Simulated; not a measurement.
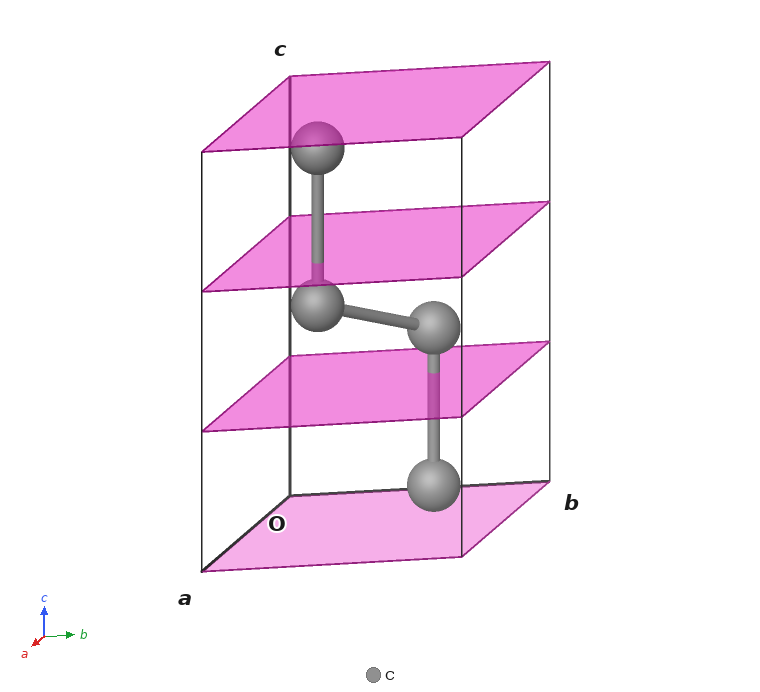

For C, the input geometry of an electronic-structure calculation (not necessarily at equilibrium): every member of one family of equally spaced planes, hx + ky + lz = a whole number, that cuts the unit cell is shaded (one member passes through the origin O). Symmetry computed with spglib at a tolerance of 0.002 Å; standard conventional cell.

a = 2.499 Å, b = 2.499 Å, c = 4.161 Å, α = 90.00°, β = 90.00°, γ = 120.00°.

> What are the Miller indices?

(0 0 3), in four indices (0 0 0 3); the opposite sign names the same planes. The member next to the origin meets the axes a never, b never, c at 1/3.

> What is the spacing?

d = 1.387 Å.

> Which atoms of the cell lie in these planes (within 0.03 Å)?

No atom.

The run behind this (4 atoms in its input) needed 0.87 s (wall time) on 2 threads of Intel Xeon Platinum 8488C (Sapphire Rapids). The host was shared, and the program was a development build.
